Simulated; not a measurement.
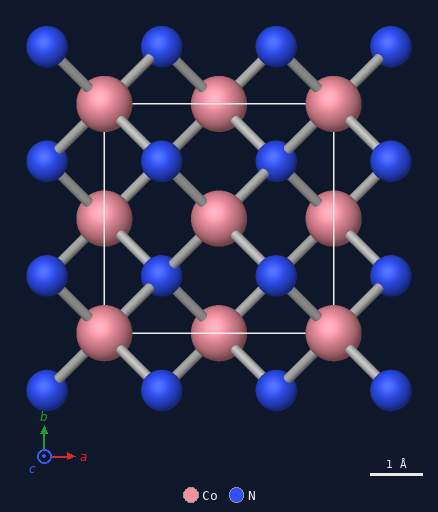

Starting structure of a crystal of CoN (a generated structure, set up in F-43m). A ball-and-stick model of the conventional cell (4 times the calculation's cell), seen along the c axis. Lengths and directions refer to the drawn axes.

Case: cell and atoms relaxed from a first guess.

All numbers below come from DFT, PBE, PAW with the program's default frozen-core files, scalar-relativistic.

Input
```yaml
crystal:
  lattice:
    - [0.0, 2.2322827293, 2.2322827293]
    - [2.2322827293, 0.0, 2.2322827293]
    - [2.2322827293, 2.2322827293, 0.0]
  atoms:
    - { symbol: Co, position: [0.0, 0.0, 0.0], spin: 2.0 }
    - { symbol: "N", position: [0.25, 0.25, 0.25] }
magnetization:
  spin_polarized: true
kpoints:
  mp_grid: { grid: [16, 16, 16] }
scf:
  occupations: { method: fermi_dirac, width: 0.03 }
hamiltonian:
  xc: pbe
  pseudopotentials: { kind: paw }
output:
  forces: true
  stress: true
relax:
  f_tol: 0.005
  max_steps: 80
  cell: {}
```

**Predict the outcome.**

The atoms keep their places relative to the cell (all moves are under 0.005 Å). Cell: a = b = c 4.465 → 4.248 Å (−4.9 %). Volume −13.9 %. Near-neighbour distances that change, for instance: Co1–N2 1.933 → 1.839 Å. The space group stays F-43m (No. 216). After 5 accepted moves (7 points after the start) the energy has fallen by 147 meV per atom. All forces vanish by symmetry, so only the cell relaxes. Pressure: −26.64 GPa at the start and 0.00 GPa at the end. At 2 points the geometry stayed and the basis and grid were re-selected for the new cell (energy shift of 2.9 meV per atom at most each time). The program noted that the starting moments weren't kept. The run took about 100 core-seconds on a shared host.

Step by step:

```
step  E − E(0), meV/atom  pressure, GPa  volume, Å³/atom                      note
   0                0.00         -26.64           11.124                          
   1             -114.01         -14.78           10.282                          
   2             -147.45           5.47            9.397                          
   3             -149.91          -0.63            9.621                          
   4             -150.05           0.00            9.596                          
   5             -147.15          -0.40            9.596  same geometry, new basis
   6             -147.23           0.01            9.581                          
   7             -147.15           0.00            9.581  same geometry, new basis
```

The structure at the end:

```
CELL_PARAMETERS angstrom
0.00000 2.12391 2.12391
2.12391 0.00000 2.12391
2.12391 2.12391 0.00000
ATOMIC_POSITIONS crystal
Co 0.00000 0.00000 0.00000
N 0.25000 0.25000 0.25000
```

The end point in the same view:

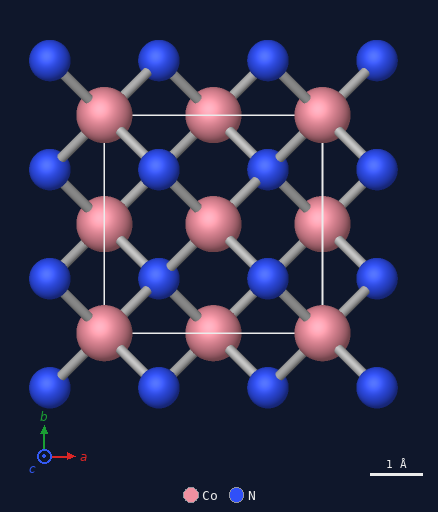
